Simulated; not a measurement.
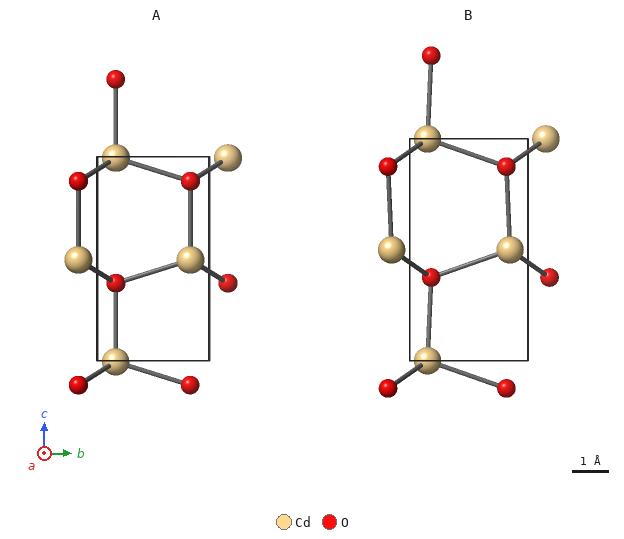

Two geometries of a crystal of CdO (a generated structure, set up in Cmc2_1) (coarse preliminary run), drawn at one scale. One is the start of a relaxation, the other its converged end. Style: ball-and-stick. Shown: the cell of the calculation, along the a axis.

Method: DFT PBE, scalar-relativistic, plane waves, PAW. (plane-wave cutoff 420 eV; k-point mesh 6 × 6 × 4; occupations gaussian; smearing width 0.1 eV; no spin polarisation; cell and atoms relaxed; force threshold 0.04 eV/Å; at most 70 steps)

Q: Which geometry has the lower energy?

A: Structure A is the relaxed one. The largest moves relative to the cell, 0.10 Å, are those of O atoms. By element the largest moves are O 0.10 Å, Cd 0.10 Å. Cell: a = b 3.864 → 3.669 Å (−5.1 %), c 6.312 → 5.801 Å (−8.1 %), γ 119.4° → 120.0°. Volume −17.7 %. Among the contacts that change: Cd–O 2.378 → 2.219 Å. Bond angles that change, for instance: O–Cd–O 114.4° → 107.4°, Cd–O–Cd 111.7° → 107.4°, Cd–O–Cd 104.5° → 107.3°. The space group (tolerance 0.01 Å) goes from Cmc2_1 (No. 36) to P6_3mc (No. 186). Over 4 accepted moves (6 points after the start) the energy falls by 162 meV per atom. The largest force component goes from 0.15 to 0.0018 eV/Å. Pressure: −11.45 GPa at the start and 0.00 GPa at the end. At 2 points the geometry stayed and the basis and grid were re-selected for the new cell (energy shift of 3.7 meV per atom at most each time).

Run time: a run of the PBE cell relaxation behind this (4 atoms in its input) took 60 s of wall time on one thread of Arm Neoverse V1, with a peak memory of 0.36 GiB. Command: `dft run input.yaml --threads 1 --pin off --max-ram 2560MiB --backend cpu --events-out ev --progress --plain --runs-dir out`. The host was shared, and the program was a development build.
